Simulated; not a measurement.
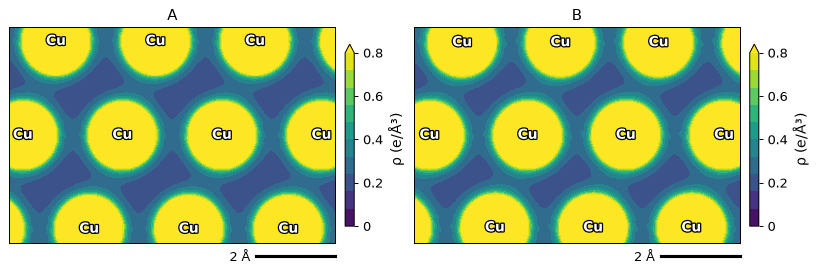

Cu. The valence electron density of two cells that differ in size, on the (101̄) plane of each (indices in the axes of the calculation cell), at one length scale and on one colour scale; one has 11.8 and the other 12.3 Å³ an atom.

The calculation used DFT, revPBE, plane waves (420 eV) with PAW, scalar-relativistic.

In a PAW calculation such maps are meaningful between the atoms, not at the nuclei.

The larger cell:

```xyz
1
Lattice="-1.4551 1.4551 1.4551 1.4551 -1.4551 1.4551 1.4551 1.4551 -1.4551" Properties=species:S:1:pos:R:3 pbc="T T T"
Cu    0.0000    0.0000    0.0000
```

The smaller cell: a = 2.486 Å, b = 2.486 Å, c = 2.486 Å, α = 109.47°, β = 109.47°, γ = 109.47°.

**Which is the denser cell? Describe the effect of the change.**

Panel B is the smaller cell, by 4 % in volume. From the larger cell to the smaller, the shortest Cu–Cu contact goes from 2.52 to 2.49 Å, and the density at its midpoint from 0.27 to 0.29 e/Å³; the pressure goes from 0.0 to 6 GPa.

Time and hardware: of two timed runs behind this (revPBE equation of state), the shorter needed 1.2 s of wall time and the longer 1.3 s, on 2 threads (processor not recorded). The program was a development build.
